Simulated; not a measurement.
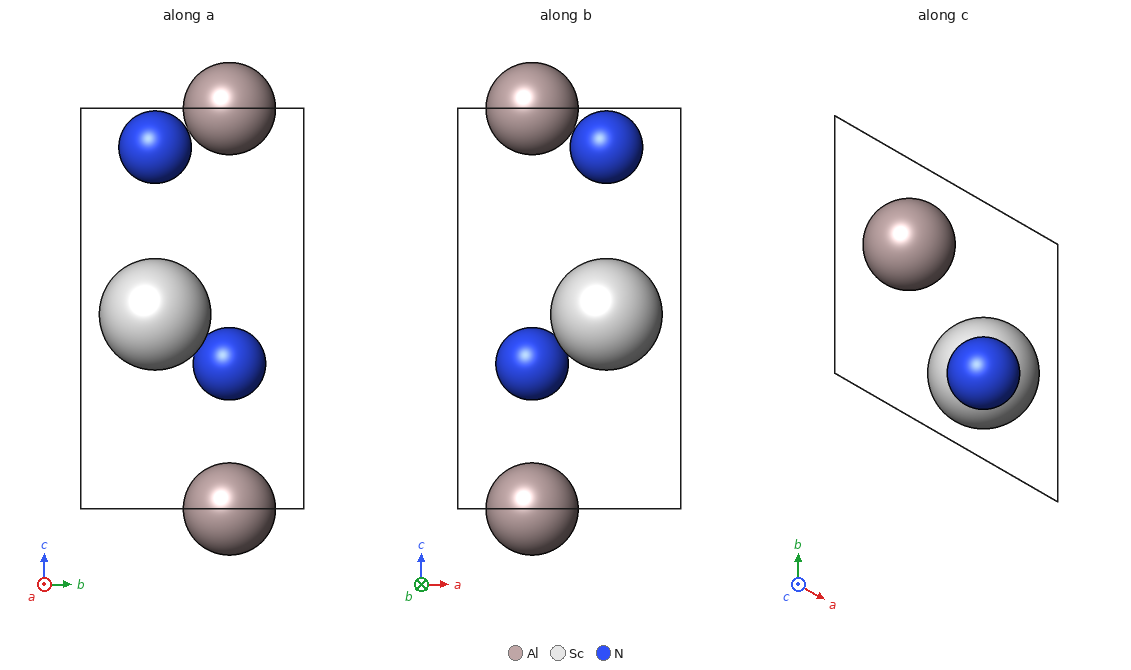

Spheres-only drawing of the structure, looking along the a axis, along the b axis and along the c axis. The wireframe shows the conventional unit cell.

Lattice parameters: a = 3.334 Å, b = 3.334 Å, c = 5.185 Å, α = 90.00°, β = 90.00°, γ = 120.00°. Put a along x and b in the xy plane.

> Record the structure as a POSCAR file, with free fractional coordinates to two decimals.

```
Al Sc N
1.0
     3.334    0.000    0.000
    -1.667    2.888    0.000
     0.000    0.000    5.185
Al Sc N
1 1 2
Direct
  0.3333 0.6667 0.00
  0.6667 0.3333 0.49
  0.3333 0.6667 0.36
  0.6667 0.3333 0.90
```

Its origin is a structure type filled with these elements by a generator (whether the compound takes this form wasn't checked). The cell was then strained or its atoms displaced on purpose. It was run through an electronic-structure code as a DFT input.

The r2SCAN single point behind this (4 atoms in its input) needed 3 s of wall time on 4 threads (processor not recorded). The command was `dft run input.yaml --threads 4 --pin off --max-ram 3686MiB --backend cpu --events-out ev --progress --plain --runs-dir out`. The program was a development build.
